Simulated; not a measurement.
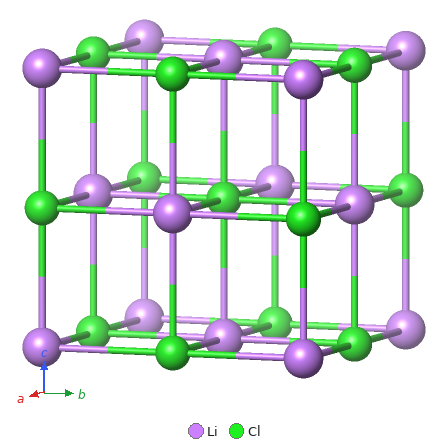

System: LiCl, space group Fm-3m (No. 225) (cell built by us, not taken from a database). The picture shows the conventional cell.

The given structure:
```xyz
2
Lattice="0.0000 2.5757 2.5757 2.5757 0.0000 2.5757 2.5757 2.5757 0.0000" Properties=species:S:1:pos:R:3 pbc="T T T"
Li    0.0000    0.0000    0.0000
Cl    2.5757    2.5757    2.5757
```

One of the inputs:
```
crystal:
  lattice:
    - [0.0, 2.5496808063, 2.5496808063]
    - [2.5496808063, 0.0, 2.5496808063]
    - [2.5496808063, 2.5496808063, 0.0]
  atoms:
    - { symbol: Li, position: [0.0, 0.0, 0.0] }
    - { symbol: Cl, position: [0.5, 0.5, 0.5] }
basis:
  ecutwfc: 420
kpoints:
  mp_grid: { grid: [8, 8, 8] }
hamiltonian:
  xc: pbe
scf:
  occupations: { method: gaussian, width: 0.02 }
output:
  forces: true
  stress: true
  eigenvalues: true
```

Launched with:
```bash
dft run input.yaml --threads 1 --pin off --max-ram 2560MiB --backend cpu --events-out ev --progress --plain --runs-dir out
```

Computed with an electronic-structure code: third-order Birch-Murnaghan fit to density functional energies at scaled volumes of the given relaxed cell, shape and atoms relaxed at each volume (as far as symmetry leaves them free); energies count from the fitted minimum; plane waves with PAW datasets, Γ-centred k mesh. Level: PBE, no spin polarisation.

wave cutoff 420 eV; k mesh 8×8×8; occupations Gaussian; smearing width 0.02 eV.

Describe the result: the energy above the minimum and pressure against volume. The volume takes the values 15.037, 15.550, 16.063, 16.575, 17.088, 17.600, 18.113, 18.797 Å³/atom.

A third-order Birch–Murnaghan fit gives V0 = 17.08 Å³/atom, B0 = 31.8 GPa and B′ = 4.3. The energy above the minimum is 30.3 meV/atom at volume 15.037 Å³/atom and 14.5 meV/atom at 18.797 Å³/atom; the lowest computed point is at volume 17.088 Å³/atom (0.0 meV/atom), in a single well. The pressure falls from 5.32 GPa at volume 15.037 Å³/atom to −2.48 GPa at 18.797 Å³/atom, and changes sign near 17.08 Å³/atom.

```tsv
volume (Å³/atom)	energy above the minimum (meV/atom)	pressure (GPa)
15.037	30.3	5.32
15.550	16.0	3.65
16.063	6.7	2.22
16.575	1.5	1.01
17.088	0.0	-0.02
17.600	1.5	-0.90
18.113	5.6	-1.65
18.797	14.5	-2.48
```

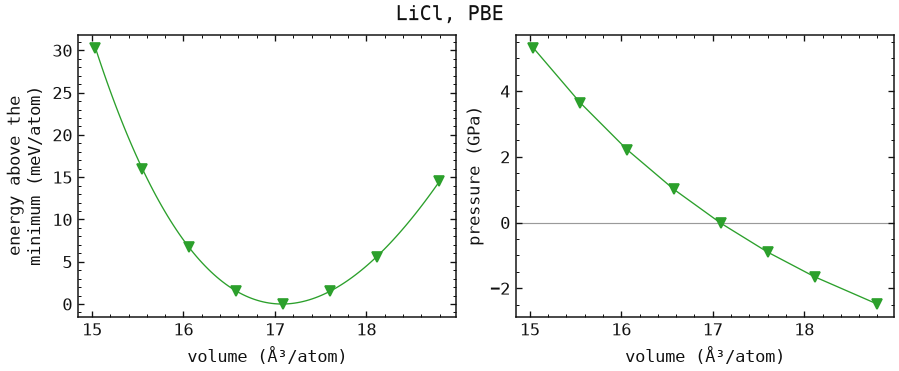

Wall times with 2 atoms in the input, where recorded: PBE single point (7 runs), 1.6 to 2.2 s each; PBE cell relaxation, 5.1 s. They ran on one thread of Intel Xeon at 2.5 GHz (Skylake/Cascade Lake). This isn't a like-for-like benchmark. The hosts were shared with other jobs. The program was a development build.
